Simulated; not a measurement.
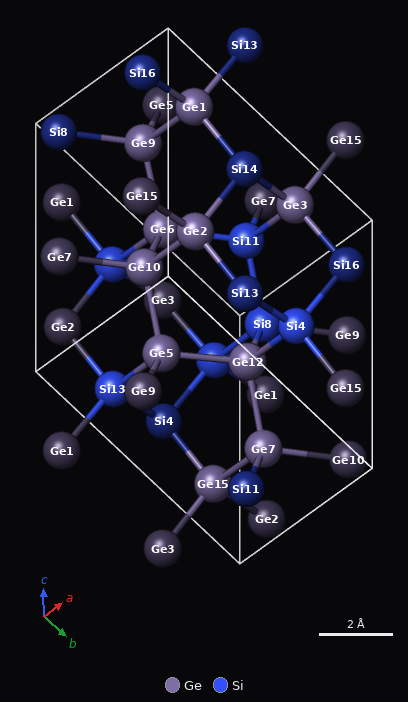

The input geometry of run A (ball-and-stick view of the cell of the calculation, seen at an oblique angle; neighbours outside the cell are drawn fainter; atoms are numbered from 1 in the order of the input).

## What a change does: single-point calculation on Ge₅Si₃

System: Ge₅Si₃ (16 atoms in the cell).
Method of run A: DFT PBEsol, scalar-relativistic, plane waves, PAW, no spin polarisation.

The structure was built on a prototype by a generator; it need not be a known phase. Text and figures count atoms from 1; the logs count them from 0 in places.

### Input, run A
```yaml
crystal:
  lattice:
    - [-2.41754e-05, -0.0006958631, -6.4824698972]
    - [-3.924525823, -6.7967037086, -0.0007447391]
    - [-3.9246155911, 6.7967555363, 0.0007154505]
  atoms:
    - { symbol: Ge, position: [0.941444088, 0.165130271, 0.8325315963] }
    - { symbol: Ge, position: [0.9406305792, 0.1711199205, 0.3356635749] }
    - { symbol: Ge, position: [0.9332313024, 0.6651267641, 0.8278794806] }
    - { symbol: Si, position: [0.9418063868, 0.6653778249, 0.3369264615] }
    - { symbol: Ge, position: [0.4323085251, 0.3348722058, 0.166869893] }
    - { symbol: Ge, position: [0.4322939269, 0.3381291947, 0.669458153] }
    - { symbol: Ge, position: [0.4406151798, 0.8299002234, 0.1626780578] }
    - { symbol: Si, position: [0.4340127902, 0.83067929, 0.6676566151] }
    - { symbol: Ge, position: [0.56111083, 0.1618851507, 0.8308460286] }
    - { symbol: Ge, position: [0.5619730435, 0.1677692438, 0.3339053273] }
    - { symbol: Si, position: [0.560621402, 0.6684149891, 0.8299590324] }
    - { symbol: Ge, position: [0.5691746861, 0.6684488345, 0.3390019391] }
    - { symbol: Si, position: [0.0608354985, 0.3377613424, 0.1685127731] }
    - { symbol: Si, position: [0.0608302389, 0.3347413519, 0.6678278699] }
    - { symbol: Ge, position: [0.061376336, 0.8300504631, 0.167235731] }
    - { symbol: Si, position: [0.0677351865, 0.83059293, 0.6630474665] }
basis:
  ecutwfc: 420
kpoints:
  mp_grid: { grid: [2, 2, 2] }
  band_path:
    path: [[0.0, 0.0, 0.0], [0.385417, -0.013021, 0.015625]]
    npoints: 1
hamiltonian:
  xc: pbesol
scf:
  occupations: { method: gaussian, width: 0.01 }
  n_extra_bands: 11
output:
  forces: true
  stress: true
  eigenvalues: true
```

Launched with:
```bash
dft run input.yaml --threads 4 --pin off --max-ram 10240MiB --backend cpu --events-out ev --progress --plain --runs-dir out
```

Hardware: 4 threads of Intel Xeon @ 2.70GHz, 189 GiB of memory available, shared host.

### Output, shortened to warnings, some set-up lines, iterations and results (run A)
```
Basis set: ecut = 420 eV, 6755 PW (Γ), exchange–correlation on 90×108×108 points (8 copies of the dense FFT grid, shifted against one another)
Symmetry: 1 space group operations
k-points: 8
Initial density: superposition of atomic densities (neutral atoms: chi_scale 0, normalization atom), corrected by the library's trained network
[...]
SCF iter   1: F=—  HF=-46262.691860 eV  |F-HF|=—  |Δ(HF+E_count)|=         —  Δρ=2.79e-3  dr2=2.64e-2  ethr=1.77e-3  ⟨swp⟩=6.4  Hψ=2860  notcnv=0  defer=3
SCF iter   2: F=—  HF=-46262.678936 eV  |F-HF|=—  |Δ(HF+E_count)|=   1.29e-2  Δρ=1.55e-3  dr2=6.95e-3  ethr=1.61e-5  ⟨swp⟩=2.8  Hψ=1380  notcnv=0  defer=34
SCF iter   3: F=—  HF=-46262.678079 eV  |F-HF|=—  |Δ(HF+E_count)|=   8.57e-4  Δρ=4.31e-4  dr2=6.80e-4  ethr=4.24e-6  ⟨swp⟩=2.0  Hψ=1420  notcnv=0  defer=34
SCF iter   4: F=—  HF=-46262.677603 eV  |F-HF|=—  |Δ(HF+E_count)|=   4.76e-4  Δρ=1.26e-4  dr2=4.87e-5  ethr=4.15e-7  ⟨swp⟩=2.0  Hψ=1366  notcnv=0  defer=34
SCF iter   5: F=—  HF=-46262.677622 eV  |F-HF|=—  |Δ(HF+E_count)|=   1.90e-5  Δρ=3.01e-5  dr2=4.14e-6  ethr=2.97e-8  ⟨swp⟩=3.0  Hψ=1501  notcnv=0  defer=34
SCF iter   6: F=—  HF=-46262.677624 eV  |F-HF|=—  |Δ(HF+E_count)|=   2.01e-6  Δρ=1.16e-5  dr2=5.88e-7  ethr=2.52e-9  ⟨swp⟩=2.0  Hψ=1366  notcnv=0  defer=34
SCF iter   7: F=-46262.677624 eV  HF=-46262.677624 eV  |F-HF|=8.62e-8  |Δ(HF+E_count)|=   1.30e-7  Δρ=4.16e-6  dr2=8.32e-8  ethr=6.10e-11  ⟨swp⟩=11.1  Hψ=3484  notcnv=0
SCF 1 converged in 7 iterations: F = -46262.677624 eV  dr2 = 8.32e-8
NSCF: frozen V_eff on 2 k-points
SCF converged after 7 iterations
Free energy (F): -46262.677624 eV
Harris-Foulkes:  -46262.677624 eV  (|F-HF|=8.62e-8)
Internal energy: -46262.677624 eV  (E = F + TS)
E sigma→0 (E₀):  -46262.677624 eV
Fermi energy:    7.966954 eV
--- Per-component energies (eV) ---
  E_band       = -1532.330103
  E_kinetic    = 1359.495580
  E_local      = -27488.466176  (includes V_loc(G=0)·N_el)
  E_nonlocal   = 4361.901762
  E_hartree    = 12160.748948
  E_xc         = -1077.680354
  E_vxc        = -928.489865  (∫ρ·V_xc dr)
  E_paw        = -22790.212955  (= ΣΔE_a)
  E_vpaw       = -3158.275098  (= ΣTr[D̂ρ^β])
  E_aug_tail   = 0.003112  (compensation charges beyond the density's cutoff)
  E_ewald      = -12797.836267
  E_core_change = 9.368726  (= ΣΔE_core)
  E_smearing   = -0.000000  (= −TS)
  E_closure    = -0.000000  (closes the sum)
  Σ components = -46262.677624   (vs F -46262.677624, Δ=0.00e0)
--- Forces (eV/Å), atoms counted from 1 ---
  atom   1  Ge    -0.00604584    -0.02873001    -0.04610869
  atom   2  Ge    -0.04431222     0.06088155    -0.07420484
  atom   3  Ge     0.04838830     0.05770586    -0.03274299
  atom   4  Si     0.01570069    -0.03818487    -0.02949327
  atom   5  Ge     0.05695084     0.03304627    -0.01832374
  atom   6  Ge     0.00816078    -0.04348568    -0.03388908
  atom   7  Ge    -0.02790817    -0.04834981    -0.05645807
  atom   8  Si    -0.04798429     0.00197810    -0.00948832
  atom   9  Ge    -0.02401973     0.03591254     0.03565524
  atom  10  Ge     0.05963791    -0.01490652     0.04907643
  atom  11  Si    -0.05031240     0.01996502     0.03748388
  atom  12  Ge     0.00731108     0.03947809     0.02531976
  atom  13  Si    -0.04675912    -0.03161686     0.05581125
  atom  14  Si     0.01877765    -0.00640271     0.03248165
  atom  15  Ge    -0.01283027     0.00239023     0.05755284
  atom  16  Si     0.04523239    -0.03968291     0.00732998
  max |Σ_I F_I| component: 1.24e-5 eV/Å
--- Stress (GPa, compression-positive) ---
        0.759476       0.000127      -0.002377
        0.000127       0.670925      -0.026855
       -0.002377      -0.026855      -1.077987
  P = ⅓ Tr σ = 0.1175 GPa (1.175 kbar)
```

For run B the input was changed thus:
```diff
-  mp_grid: { grid: [2, 2, 2] }
-  band_path:
-    path: [[0.0, 0.0, 0.0], [0.385417, -0.013021, 0.015625]]
-    npoints: 1
+  mp_grid: { grid: [6, 6, 6] }
+  band_path: { path: [VBM, CBM], npoints: 2 }
-  n_extra_bands: 11
```

What does this change do to the results?

The free energy of run B is 54.1 meV per atom lower, which comes mainly from the change of mesh; a solver setting shouldn't move a converged energy. The largest force goes from 0.106 to 0.001 eV/Å. The number of SCF iterations is the same. The irreducible k-points go from 8 to 112. On the same kind of shared host run B took about 50 times as long.

### Output, shortened to warnings, some set-up lines, iterations and results (run B)
```
Basis set: ecut = 420 eV, 6755 PW (Γ), exchange–correlation on 90×108×108 points (8 copies of the dense FFT grid, shifted against one another)
Symmetry: 1 space group operations
k-points: 112 of 216 (time reversal used)
Initial density: superposition of atomic densities (neutral atoms: chi_scale 0, normalization atom), corrected by the library's trained network
[...]
SCF iter   1: F=—  HF=-46263.557171 eV  |F-HF|=—  |Δ(HF+E_count)|=         —  Δρ=2.45e-3  dr2=2.67e-2  ethr=1.77e-3  ⟨swp⟩=6.2  Hψ=41938  notcnv=0  defer=200
SCF iter   2: F=—  HF=-46263.544792 eV  |F-HF|=—  |Δ(HF+E_count)|=   1.24e-2  Δρ=1.38e-3  dr2=7.40e-3  ethr=1.63e-5  ⟨swp⟩=2.6  Hψ=16014  notcnv=0  defer=1231
SCF iter   3: F=—  HF=-46263.544099 eV  |F-HF|=—  |Δ(HF+E_count)|=   6.92e-4  Δρ=4.20e-4  dr2=8.00e-4  ethr=4.51e-6  ⟨swp⟩=2.0  Hψ=19714  notcnv=0  defer=1231
SCF iter   4: F=—  HF=-46263.543655 eV  |F-HF|=—  |Δ(HF+E_count)|=   4.45e-4  Δρ=1.23e-4  dr2=7.82e-5  ethr=4.88e-7  ⟨swp⟩=2.0  Hψ=19080  notcnv=0  defer=1231
SCF iter   5: F=—  HF=-46263.543681 eV  |F-HF|=—  |Δ(HF+E_count)|=   2.68e-5  Δρ=4.15e-5  dr2=7.08e-6  ethr=4.77e-8  ⟨swp⟩=2.0  Hψ=13343  notcnv=0  defer=1231
SCF iter   6: F=—  HF=-46263.543689 eV  |F-HF|=—  |Δ(HF+E_count)|=   7.38e-6  Δρ=1.17e-5  dr2=5.64e-7  ethr=4.32e-9  ⟨swp⟩=2.0  Hψ=18293  notcnv=0  defer=1231
SCF iter   7: F=-46263.543689 eV  HF=-46263.543689 eV  |F-HF|=6.82e-8  |Δ(HF+E_count)|=   1.77e-7  Δρ=4.57e-6  dr2=9.21e-8  ethr=6.10e-11  ⟨swp⟩=10.1  Hψ=53848  notcnv=0
SCF 1 converged in 7 iterations: F = -46263.543689 eV  dr2 = 9.21e-8
NSCF: frozen V_eff on 112 k-points
NSCF: frozen V_eff on 112 k-points
NSCF: frozen V_eff on 112 k-points
NSCF: frozen V_eff on 112 k-points
NSCF: frozen V_eff on 112 k-points
NSCF: frozen V_eff on 27 k-points
NSCF: frozen V_eff on 10 k-points
NSCF: frozen V_eff on 21 k-points
NSCF: frozen V_eff on 13 k-points
NSCF: frozen V_eff on 21 k-points
NSCF: frozen V_eff on 15 k-points
NSCF: frozen V_eff on 14 k-points
NSCF: frozen V_eff on 6 k-points
NSCF: frozen V_eff on 14 k-points
NSCF: frozen V_eff on 8 k-points
NSCF: frozen V_eff on 18 k-points
NSCF: frozen V_eff on 8 k-points
NSCF: frozen V_eff on 3 k-points
SCF converged after 7 iterations
Free energy (F): -46263.543689 eV
Harris-Foulkes:  -46263.543689 eV  (|F-HF|=6.82e-8)
Internal energy: -46263.543689 eV  (E = F + TS)
E sigma→0 (E₀):  -46263.543689 eV
Fermi energy:    7.938385 eV
--- Per-component energies (eV) ---
  E_band       = -1536.537646
  E_kinetic    = 1357.449897
  E_local      = -27482.667979  (includes V_loc(G=0)·N_el)
  E_nonlocal   = 4360.341305
  E_hartree    = 12155.428072
  E_xc         = -1077.830898
  E_vxc        = -928.555469  (∫ρ·V_xc dr)
  E_paw        = -22787.799657  (= ΣΔE_a)
  E_vpaw       = -3153.968549  (= ΣTr[D̂ρ^β])
  E_aug_tail   = 0.003112  (compensation charges beyond the density's cutoff)
  E_ewald      = -12797.836267
  E_core_change = 9.368726  (= ΣΔE_core)
  E_smearing   = -0.000000  (= −TS)
  E_closure    = -0.000000  (closes the sum)
  Σ components = -46263.543689   (vs F -46263.543689, Δ=0.00e0)
--- Forces (eV/Å), atoms counted from 1 ---
  atom   1  Ge    -0.00002469     0.00040275     0.00014797
  atom   2  Ge    -0.00009021    -0.00002591     0.00010223
  atom   3  Ge     0.00018136    -0.00025833     0.00015911
  atom   4  Si     0.00015762    -0.00038342     0.00022290
  atom   5  Ge     0.00018436    -0.00000243     0.00011210
  atom   6  Ge    -0.00006739    -0.00027712     0.00004470
  atom   7  Ge    -0.00022432     0.00048665     0.00002272
  atom   8  Si    -0.00003444     0.00006644     0.00014507
  atom   9  Ge     0.00005449    -0.00044992    -0.00025259
  atom  10  Ge     0.00016652    -0.00024237    -0.00013629
  atom  11  Si    -0.00014278     0.00029524    -0.00016549
  atom  12  Ge    -0.00018582     0.00027238    -0.00013715
  atom  13  Si    -0.00000378     0.00029169    -0.00004197
  atom  14  Si     0.00006180     0.00015881    -0.00013558
  atom  15  Ge     0.00015266    -0.00022473    -0.00008329
  atom  16  Si    -0.00020217    -0.00011223     0.00000712
  max |Σ_I F_I| component: 1.68e-5 eV/Å
--- Stress (GPa, compression-positive) ---
        0.000072       0.000117      -0.000090
        0.000117       0.001208      -0.000295
       -0.000089      -0.000295      -0.001535
[...]
```

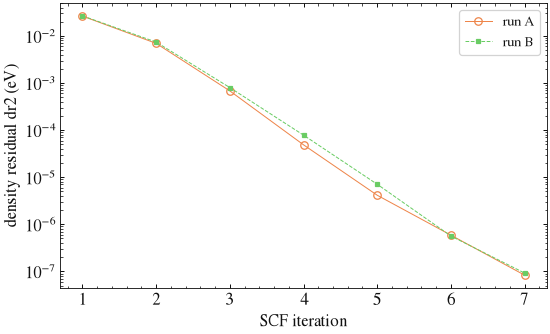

Convergence of the two runs: density residual dr2 against the SCF iteration. Run A takes 7 iterations in all, and run B takes 7.

### The two runs side by side

```csv
quantity,run A,run B
outcome,converged,converged
free energy per atom (eV),−2891.4174,−2891.4715
gap on the mesh (eV),0.12,0.10
pressure (GPa),0.12,0.00
largest force (eV/Å),0.106,0.001
SCF iterations,7,7
irreducible k-points,8,112
plane waves at Γ,6755,6755
wall time (shared host),9.1 s,7.5 min
```

For run A: The k-point mesh may be coarse for a cell of this size, so the results may not be converged.
